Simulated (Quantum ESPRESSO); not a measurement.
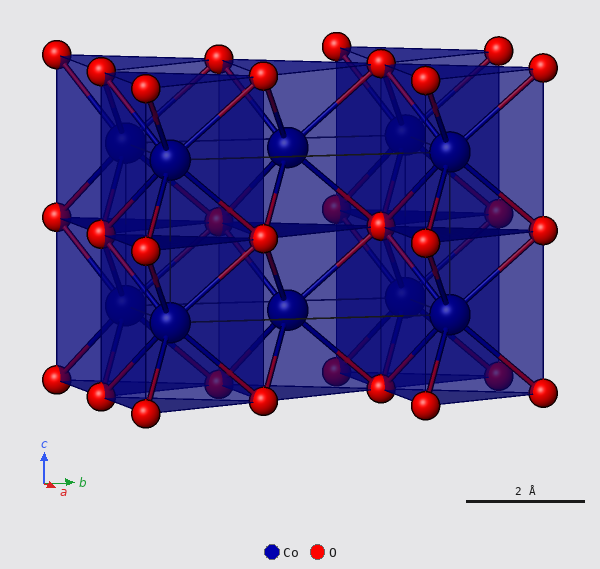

Figure 1. The structure (polyhedral view of the cell of the calculation, seen slightly off an axis; polyhedra are completed across the faces of the cell). An atom can appear more than once, as a periodic image.

## CoO: single-point calculation (part 1 of 3)

- system: CoO (P-6m2, 4 atoms in the cell)
- method: Kohn-Sham DFT of a periodic cell, revPBE, DFT+U, SPMS 1.0 PBE, spin-polarised (Quantum ESPRESSO 7.5)

The structure was built on a prototype by a generator; it need not be a known phase.

Output
```
This program is part of the open-source Quantum ESPRESSO suite
     for quantum simulation of materials; please cite
         "P. Giannozzi et al., J. Phys.:Condens. Matter 21 395502 (2009);
         "P. Giannozzi et al., J. Phys.:Condens. Matter 29 465901 (2017);
         "P. Giannozzi et al., J. Chem. Phys. 152 154105 (2020);
          URL
     in publications or presentations arising from this work. More details at

     IMPORTANT: XC functional enforced from input :
     Exchange-correlation= REVPBE
                           (   1   4   4   4   0   0   0)
     Any further DFT definition will be discarded
     Please, verify this is what you really want

     Message from routine setup:
     using ibrav=0 with symmetry is DISCOURAGED, use correct ibrav instead

     K-points division:     npool     =       2
     Subspace diagonalization in iterative solution of the eigenvalue problem:
     a serial algorithm will be used

     G-vector sticks info
     --------------------
     sticks:   dense  smooth     PW     G-vecs:    dense   smooth      PW
     Sum        1415    1415    419                29597    29597    4723

     Using Slab Decomposition

     bravais-lattice index     =            0
     lattice parameter (alat)  =       5.3976  a.u.
     unit-cell volume          =     265.8252 (a.u.)^3
     number of atoms/cell      =            4
     number of atomic types    =            4
     number of electrons       =        46.00
     number of Kohn-Sham states=           35
     kinetic-energy cutoff     =      88.0000  Ry
     charge density cutoff     =     352.0000  Ry
     scf convergence threshold =      1.6E-07
     mixing beta               =       0.7000
     number of iterations used =           20  plain     mixing
     Exchange-correlation= REVPBE
                           (   1   4   4   4   0   0   0)
     Hubbard projectors: ortho-atomic
     Hubbard parameters of DFT+U (Dudarev formulation) in eV:
     U(Co1-3d) =  2.0000
     U(Co2-3d) =  2.0000

     Internal variables: lda_plus_u =T, lda_plus_u_kind = 0

     Internal variables: orbital_resolved =F, hub_pot_fix =F, apply_U = F

     celldm(1)=   5.397623  celldm(2)=   0.000000  celldm(3)=   0.000000
     celldm(4)=   0.000000  celldm(5)=   0.000000  celldm(6)=   0.000000

     crystal axes: (cart. coord. in units of alat)
               a(1) = (  -0.500000  -0.866025   0.000000 )
               a(2) = (  -1.500000   0.866025   0.000000 )
               a(3) = (   0.000000   0.000000  -0.975950 )

     reciprocal axes: (cart. coord. in units 2 pi/alat)
               b(1) = ( -0.500000 -0.866025 -0.000000 )
               b(2) = ( -0.500000  0.288675  0.000000 )
               b(3) = ( -0.000000  0.000000 -1.024642 )

     PseudoPot. # 1 for Co read from file:
     27_Co_17_1.6_2.2_pbe_n_v1.0.upf
     Pseudo is Norm-conserving + core correction, Zval = 17.0
     Generated using ONCVPSP code by D. R. Hamann
     Using radial grid of 1394 points,  6 beta functions with:
                l(1) =   0
                l(2) =   0
                l(3) =   1
                l(4) =   1
                l(5) =   2
                l(6) =   2

     PseudoPot. # 2 for O  read from file:
     08_O_6_1.2_1.4_pbe_n_v1.0.upf
     Pseudo is Norm-conserving + core correction, Zval =  6.0
     Generated using ONCVPSP code by D. R. Hamann
     Using radial grid of  934 points,  5 beta functions with:
                l(1) =   0
                l(2) =   0
                l(3) =   1
                l(4) =   1
                l(5) =   2

     PseudoPot. # 3 for Co read from file:
     27_Co_17_1.6_2.2_pbe_n_v1.0.upf
     Pseudo is Norm-conserving + core correction, Zval = 17.0
     Generated using ONCVPSP code by D. R. Hamann
     Using radial grid of 1394 points,  6 beta functions with:
                l(1) =   0
                l(2) =   0
                l(3) =   1
                l(4) =   1
                l(5) =   2
                l(6) =   2

     PseudoPot. # 4 for O  read from file:
     08_O_6_1.2_1.4_pbe_n_v1.0.upf
     Pseudo is Norm-conserving + core correction, Zval =  6.0
     Generated using ONCVPSP code by D. R. Hamann
     Using radial grid of  934 points,  5 beta functions with:
                l(1) =   0
                l(2) =   0
                l(3) =   1
                l(4) =   1
                l(5) =   2

     atomic species   valence    mass     pseudopotential
     Co1              17.00    58.93320     Co( 1.00)
     O1                6.00    15.99900     O ( 1.00)
     Co2              17.00    58.93320     Co( 1.00)
     O2                6.00    15.99900     O ( 1.00)

     Starting magnetic structure
     atomic species   magnetization
     Co1             0.176
     O1              0.000
     Co2            -0.176
     O2             -0.000

      4 Sym. Ops. (no inversion) found

   Cartesian axes

     site n.     atom                  positions (alat units)
         1        Co1    tau(   1) = (   0.0000000   0.0000000   0.0000000  )
         2        O1     tau(   2) = (  -1.5000000   0.2886751  -0.4879752  )
         3        Co2    tau(   3) = (  -1.0000000   0.0000000   0.0000000  )
         4        O2     tau(   4) = (  -0.5000000   0.2886751  -0.4879752  )

     number of k points=    18  Gaussian smearing, width (Ry)=  0.0037
                       cart. coord. in units 2pi/alat
        k(    1) = (  -0.0000000   0.0000000   0.0000000), wk =   0.0166667
        k(    2) = (  -0.0000000   0.0000000  -0.2049284), wk =   0.0333333
        k(    3) = (  -0.0000000   0.0000000  -0.4098569), wk =   0.0333333
        k(    4) = (  -0.1666667   0.0962250   0.0000000), wk =   0.0333333
        k(    5) = (  -0.1666667   0.0962250  -0.2049284), wk =   0.0666667
        k(    6) = (  -0.1666667   0.0962250  -0.4098569), wk =   0.0666667
        k(    7) = (  -0.1250000  -0.2165064   0.0000000), wk =   0.0333333
        k(    8) = (  -0.1250000  -0.2165064  -0.2049284), wk =   0.0666667
        k(    9) = (  -0.1250000  -0.2165064  -0.4098569), wk =   0.0666667
        k(   10) = (  -0.2916667  -0.1202813   0.0000000), wk =   0.0666667
        k(   11) = (  -0.2916667  -0.1202813  -0.2049284), wk =   0.1333333
        k(   12) = (  -0.2916667  -0.1202813  -0.4098569), wk =   0.1333333
        k(   13) = (   0.2500000   0.4330127   0.0000000), wk =   0.0166667
        k(   14) = (   0.2500000   0.4330127  -0.2049284), wk =   0.0333333
        k(   15) = (   0.2500000   0.4330127  -0.4098569), wk =   0.0333333
        k(   16) = (   0.0833333   0.5292377   0.0000000), wk =   0.0333333
        k(   17) = (   0.0833333   0.5292377  -0.2049284), wk =   0.0666667
        k(   18) = (   0.0833333   0.5292377  -0.4098569), wk =   0.0666667

     Dense  grid:    29597 G-vectors     FFT dimensions: (  36,  60,  32)

     Generating pointlists ...
     new r_m :   0.3118 (alat units)  1.6831 (a.u.) for type    1
     new r_m :   0.3118 (alat units)  1.6831 (a.u.) for type    2
     new r_m :   0.3118 (alat units)  1.6831 (a.u.) for type    3
     new r_m :   0.3118 (alat units)  1.6831 (a.u.) for type    4

     Initial potential from superposition of free atoms

     starting charge      45.9994, renormalised to      46.0000

     STARTING HUBBARD OCCUPATIONS:

     =================== HUBBARD OCCUPATIONS ===================
     ------------------------ ATOM    1 ------------------------
     Tr[ns(  1)] (up, down, total) =   5.00000  2.00000  7.00000
     Atomic magnetic moment for atom   1 =   3.00000
     SPIN  1
     eigenvalues:
       1.000  1.000  1.000  1.000  1.000
     eigenvectors (columns):
       1.000  0.000  0.000  0.000  0.000
       0.000  1.000  0.000  0.000  0.000
       0.000  0.000  1.000  0.000  0.000
       0.000  0.000  0.000  1.000  0.000
       0.000  0.000  0.000  0.000  1.000
     occupation matrix ns (before diag.):
       1.000  0.000  0.000  0.000  0.000
       0.000  1.000  0.000  0.000  0.000
       0.000  0.000  1.000  0.000  0.000
       0.000  0.000  0.000  1.000  0.000
       0.000  0.000  0.000  0.000  1.000
     SPIN  2
     eigenvalues:
       0.400  0.400  0.400  0.400  0.400
     eigenvectors (columns):
       1.000  0.000  0.000  0.000  0.000
       0.000  1.000  0.000  0.000  0.000
       0.000  0.000  1.000  0.000  0.000
       0.000  0.000  0.000  1.000  0.000
       0.000  0.000  0.000  0.000  1.000
     occupation matrix ns (before diag.):
       0.400  0.000  0.000  0.000  0.000
       0.000  0.400  0.000  0.000  0.000
       0.000  0.000  0.400  0.000  0.000
       0.000  0.000  0.000  0.400  0.000
       0.000  0.000  0.000  0.000  0.400
     ------------------------ ATOM    3 ------------------------
     Tr[ns(  3)] (up, down, total) =   2.00000  5.00000  7.00000
     Atomic magnetic moment for atom   3 =  -3.00000
     SPIN  1
     eigenvalues:
       0.400  0.400  0.400  0.400  0.400
     eigenvectors (columns):
       1.000  0.000  0.000  0.000  0.000
       0.000  1.000  0.000  0.000  0.000
       0.000  0.000  1.000  0.000  0.000
       0.000  0.000  0.000  1.000  0.000
       0.000  0.000  0.000  0.000  1.000
     occupation matrix ns (before diag.):
       0.400  0.000  0.000  0.000  0.000
       0.000  0.400  0.000  0.000  0.000
       0.000  0.000  0.400  0.000  0.000
       0.000  0.000  0.000  0.400  0.000
       0.000  0.000  0.000  0.000  0.400
     SPIN  2
     eigenvalues:
       1.000  1.000  1.000  1.000  1.000
     eigenvectors (columns):
       1.000  0.000  0.000  0.000  0.000
       0.000  1.000  0.000  0.000  0.000
       0.000  0.000  1.000  0.000  0.000
       0.000  0.000  0.000  1.000  0.000
       0.000  0.000  0.000  0.000  1.000
     occupation matrix ns (before diag.):
       1.000  0.000  0.000  0.000  0.000
       0.000  1.000  0.000  0.000  0.000
       0.000  0.000  1.000  0.000  0.000
       0.000  0.000  0.000  1.000  0.000
       0.000  0.000  0.000  0.000  1.000

     Number of occupied Hubbard levels =   14.0000

     Atomic wfc used for Hubbard projectors are orthogonalized

     Starting wfcs are   28 randomized atomic wfcs +    7 random wfcs

     Self-consistent Calculation

     iteration #  1     ecut=    88.00 Ry     beta= 0.70
     Davidson diagonalization with overlap
     ethr =  1.00E-02,  avg # of iterations =  5.4

     =================== HUBBARD OCCUPATIONS ===================
     ------------------------ ATOM    1 ------------------------
     Tr[ns(  1)] (up, down, total) =   4.95632  2.27002  7.22634
     Atomic magnetic moment for atom   1 =   2.68630
     SPIN  1
     eigenvalues:
       0.990  0.990  0.991  0.991  0.994
     eigenvectors (columns):
       0.000  0.039  0.000 -0.000 -0.999
      -0.000 -0.000 -0.500  0.866 -0.000
       0.000 -0.000 -0.866 -0.500 -0.000
      -0.866 -0.500 -0.000 -0.000 -0.020
      -0.500  0.865 -0.000 -0.000  0.034
     occupation matrix ns (before diag.):
       0.994  0.000  0.000  0.000 -0.000
       0.000  0.991 -0.000 -0.000 -0.000
       0.000 -0.000  0.991  0.000  0.000
       0.000 -0.000  0.000  0.990 -0.000
      -0.000 -0.000  0.000 -0.000  0.990
     SPIN  2
     eigenvalues:
       0.157  0.220  0.528  0.658  0.707
     eigenvectors (columns):
       0.000 -0.000  0.707 -0.707  0.000
      -0.866  0.500  0.000 -0.000 -0.000
       0.500  0.866  0.000 -0.000  0.000
      -0.000 -0.000  0.353  0.354  0.866
      -0.000 -0.000 -0.612 -0.613  0.500
     occupation matrix ns (before diag.):
       0.593  0.000  0.000 -0.033  0.057
       0.000  0.173  0.027 -0.000 -0.000
       0.000  0.027  0.204  0.000  0.000
      -0.033 -0.000  0.000  0.678  0.049
       0.057 -0.000  0.000  0.049  0.622
     ------------------------ ATOM    3 ------------------------
     Tr[ns(  3)] (up, down, total) =   2.27011  4.95632  7.22644
     Atomic magnetic moment for atom   3 =  -2.68621
     SPIN  1
     eigenvalues:
       0.157  0.220  0.528  0.658  0.707
     eigenvectors (columns):
       0.000 -0.000  0.707 -0.707  0.000
      -0.866  0.500  0.000 -0.000 -0.000
       0.500  0.866  0.000 -0.000  0.000
      -0.000 -0.000  0.353  0.354  0.866
      -0.000 -0.000 -0.612 -0.613  0.500
     occupation matrix ns (before diag.):
       0.593  0.000  0.000 -0.033  0.057
       0.000  0.173  0.027 -0.000 -0.000
       0.000  0.027  0.204  0.000  0.000
      -0.033 -0.000  0.000  0.678  0.049
       0.057 -0.000  0.000  0.049  0.622
     SPIN  2
     eigenvalues:
       0.990  0.990  0.991  0.991  0.994
     eigenvectors (columns):
       0.000  0.039  0.000 -0.000 -0.999
      -0.000 -0.000 -0.500  0.866 -0.000
       0.000 -0.000 -0.866 -0.500 -0.000
      -0.866 -0.500 -0.000 -0.000 -0.020
      -0.500  0.865 -0.000 -0.000  0.034
     occupation matrix ns (before diag.):
       0.994  0.000  0.000  0.000 -0.000
       0.000  0.991 -0.000 -0.000 -0.000
       0.000 -0.000  0.991  0.000  0.000
       0.000 -0.000  0.000  0.990 -0.000
      -0.000 -0.000  0.000 -0.000  0.990

     Number of occupied Hubbard levels =   14.4528

     total energy              =    -632.26316178 Ry
     estimated scf accuracy    <       0.58256742 Ry

     total magnetization       =     0.00 Bohr mag/cell
     absolute magnetization    =     5.64 Bohr mag/cell

     iteration #  2     ecut=    88.00 Ry     beta= 0.70
     Davidson diagonalization with overlap
     ethr =  1.27E-03,  avg # of iterations =  2.2

     total energy              =    -631.78067435 Ry
     estimated scf accuracy    <       5.22126767 Ry

     total magnetization       =    -0.00 Bohr mag/cell
     absolute magnetization    =     2.48 Bohr mag/cell

     iteration #  3     ecut=    88.00 Ry     beta= 0.70
     Davidson diagonalization with overlap
     ethr =  1.27E-03,  avg # of iterations =  2.1

     total energy              =    -632.55854349 Ry
     estimated scf accuracy    <       0.17069768 Ry

     total magnetization       =    -0.00 Bohr mag/cell
     absolute magnetization    =     5.52 Bohr mag/cell

     iteration #  4     ecut=    88.00 Ry     beta= 0.70
     Davidson diagonalization with overlap
     ethr =  3.71E-04,  avg # of iterations =  1.2

     total energy              =    -632.58295839 Ry
     estimated scf accuracy    <       0.06377189 Ry

     total magnetization       =     0.00 Bohr mag/cell
     absolute magnetization    =     5.44 Bohr mag/cell

     iteration #  5     ecut=    88.00 Ry     beta= 0.70
     Davidson diagonalization with overlap
     ethr =  1.39E-04,  avg # of iterations =  1.4

     total energy              =    -632.59990283 Ry
     estimated scf accuracy    <       0.02988018 Ry

     total magnetization       =    -0.00 Bohr mag/cell
     absolute magnetization    =     5.45 Bohr mag/cell

     iteration #  6     ecut=    88.00 Ry     beta= 0.70
     Davidson diagonalization with overlap
     ethr =  6.50E-05,  avg # of iterations =  2.1

     total energy              =    -632.60563217 Ry
     estimated scf accuracy    <       0.01691709 Ry

     total magnetization       =     0.00 Bohr mag/cell
     absolute magnetization    =     5.48 Bohr mag/cell

     iteration #  7     ecut=    88.00 Ry     beta= 0.70
     Davidson diagonalization with overlap
     ethr =  3.68E-05,  avg # of iterations =  2.7

     total energy              =    -632.61078644 Ry
     estimated scf accuracy    <       0.00860449 Ry

     total magnetization       =     0.00 Bohr mag/cell
     absolute magnetization    =     5.50 Bohr mag/cell

     iteration #  8     ecut=    88.00 Ry     beta= 0.70
     Davidson diagonalization with overlap
     ethr =  1.87E-05,  avg # of iterations =  1.5

     total energy              =    -632.61233779 Ry
     estimated scf accuracy    <       0.00210118 Ry

     total magnetization       =     0.00 Bohr mag/cell
     absolute magnetization    =     5.50 Bohr mag/cell

     iteration #  9     ecut=    88.00 Ry     beta= 0.70
     Davidson diagonalization with overlap
     ethr =  4.57E-06,  avg # of iterations =  2.0

     total energy              =    -632.61272765 Ry
     estimated scf accuracy    <       0.00070372 Ry

     total magnetization       =    -0.00 Bohr mag/cell
     absolute magnetization    =     5.48 Bohr mag/cell

     iteration # 10     ecut=    88.00 Ry     beta= 0.70
     Davidson diagonalization with overlap
     ethr =  1.53E-06,  avg # of iterations =  2.8

     total energy              =    -632.61312414 Ry
     estimated scf accuracy    <       0.00035059 Ry

     total magnetization       =     0.00 Bohr mag/cell
     absolute magnetization    =     5.48 Bohr mag/cell

     iteration # 11     ecut=    88.00 Ry     beta= 0.70
     Davidson diagonalization with overlap
     ethr =  7.62E-07,  avg # of iterations =  1.5

     total energy              =    -632.61325853 Ry
     estimated scf accuracy    <       0.00016299 Ry

     total magnetization       =     0.00 Bohr mag/cell
     absolute magnetization    =     5.47 Bohr mag/cell

     iteration # 12     ecut=    88.00 Ry     beta= 0.70
     Davidson diagonalization with overlap
     ethr =  3.54E-07,  avg # of iterations =  2.0

     total energy              =    -632.61326893 Ry
     estimated scf accuracy    <       0.00008995 Ry

     total magnetization       =    -0.00 Bohr mag/cell
     absolute magnetization    =     5.48 Bohr mag/cell

     iteration # 13     ecut=    88.00 Ry     beta= 0.70
     Davidson diagonalization with overlap
     ethr =  1.96E-07,  avg # of iterations =  2.0

     total energy              =    -632.61330675 Ry
     estimated scf accuracy    <       0.00001039 Ry

     total magnetization       =    -0.00 Bohr mag/cell
     absolute magnetization    =     5.48 Bohr mag/cell

     iteration # 14     ecut=    88.00 Ry     beta= 0.70
     Davidson diagonalization with overlap
     ethr =  2.26E-08,  avg # of iterations =  2.0

     total energy              =    -632.61331099 Ry
     estimated scf accuracy    <       0.00000257 Ry

     total magnetization       =     0.00 Bohr mag/cell
     absolute magnetization    =     5.48 Bohr mag/cell

     iteration # 15     ecut=    88.00 Ry     beta= 0.70
     Davidson diagonalization with overlap
     ethr =  5.58E-09,  avg # of iterations =  2.0

     total energy              =    -632.61331411 Ry
     estimated scf accuracy    <       0.00000056 Ry

     total magnetization       =     0.00 Bohr mag/cell
     absolute magnetization    =     5.48 Bohr mag/cell

     iteration # 16     ecut=    88.00 Ry     beta= 0.70
     Davidson diagonalization with overlap
     ethr =  1.22E-09,  avg # of iterations =  2.0

     Magnetic moment per site  (integrated on atomic sphere of radius R)
     atom   1 (R=0.312)  charge= 14.6702  magn=  2.4619
     atom   2 (R=0.312)  charge=  5.8239  magn=  0.1153
     atom   3 (R=0.312)  charge= 14.6702  magn= -2.4619
     atom   4 (R=0.312)  charge=  5.8239  magn= -0.1153

     End of self-consistent calculation
```

Time and hardware: the revPBE+U single point behind this (4 atoms in its input) needed 55 s of wall time on 2 MPI ranks of Arm Neoverse V1. Command: `OMP_NUM_THREADS=1 mpirun -n 2 pw.x -nk 2 -in pw.in > pw.out`. The host was shared, so the time is rough.
